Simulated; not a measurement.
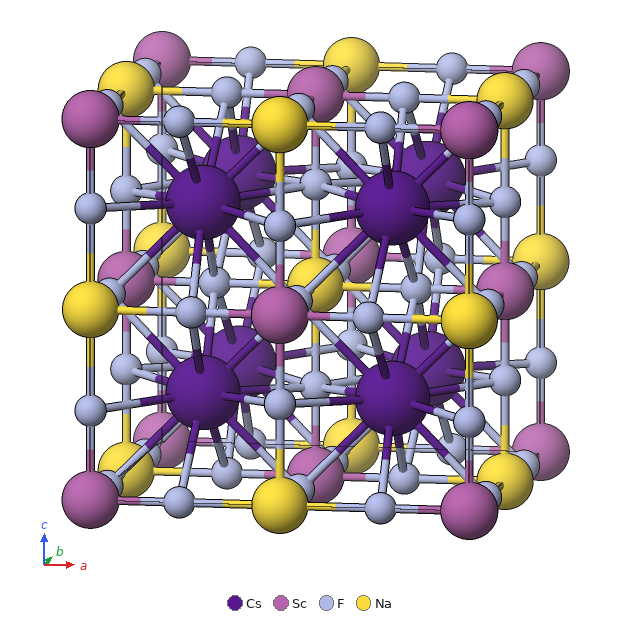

Crystal structure, ball-and-stick style, seen slightly off an axis. The frame is the conventional unit cell; atoms at its boundary are shown with their periodic copies. Cell: a = 8.76 Å, b = 8.76 Å, c = 8.76 Å, α = 90.00°, β = 90.00°, γ = 90.00°.

Where the cell comes from: a generated cell, made by putting these elements into a known structure type (the compound may or may not exist in this form). No relaxation was applied. A calculation with the program used it as input.

Question: Give a description of the structure.

Answer: Its composition is Cs2NaScF6. Its lattice is face-centred cubic, its space group Fm-3m (No. 225). The structure is of the kind named double perovskite (elpasolite, K₂NaAlF₆ type). Content of the cell: 8 Cs, 4 Na, 4 Sc, 24 F (Z = 4). Each Cs has twelve F in a cuboctahedral arrangement at about 3.1 Å. The Sc atoms are each bonded to six F in an octahedral arrangement at about 2.1 Å. Each F atom is coordinated by four Cs, one Sc and one Na in a distorted octahedral arrangement (about 3.1 Å to Cs, 2.1 Å to Sc, 2.3 Å to Na). About every Na there are six F in an octahedral arrangement at about 2.3 Å. With all bonds counted the structure is a three-dimensional framework. Leaving out the bonds to Cs and Na, what remains is separate ScF6 groups.

Level of theory and settings: DFT, PAW plane waves, PBE, an energy cutoff of 420 eV, k-points about 0.25 Å⁻¹ apart, Gaussian smearing of 0.18 eV, no spin polarisation.

Question: How large a gap does the method give, if there is one?

Answer: An insulator at this level, with a gap of 6.80 eV on the k-mesh.

Question: What net charge does each kind of atom have (Bader)?

Answer: Cs +0.90 e; Na +0.90 e; Sc +2.16 e; F -0.81 e.

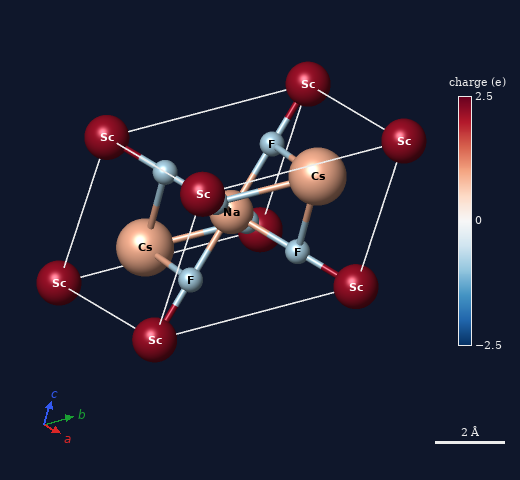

The atoms coloured by those charges. The run's cell of 10 atoms is drawn, so axes and origin can differ from the first picture.

Question: Is this the optimised geometry for these settings?

Answer: No. The largest force is 0.28 eV/Å, on F. The pressure is 2.4 GPa, so the cell would expand.

Cost: the run behind this (10 atoms in its input) needed 46 s of wall time on one thread of Intel Xeon 6975P-C (Granite Rapids). Launch command: `dft run input.yaml --threads 1 --pin off --max-ram 2560MiB --backend cpu --events-out ev --progress --plain --runs-dir out`. The host was shared with other jobs. The program was a development build.
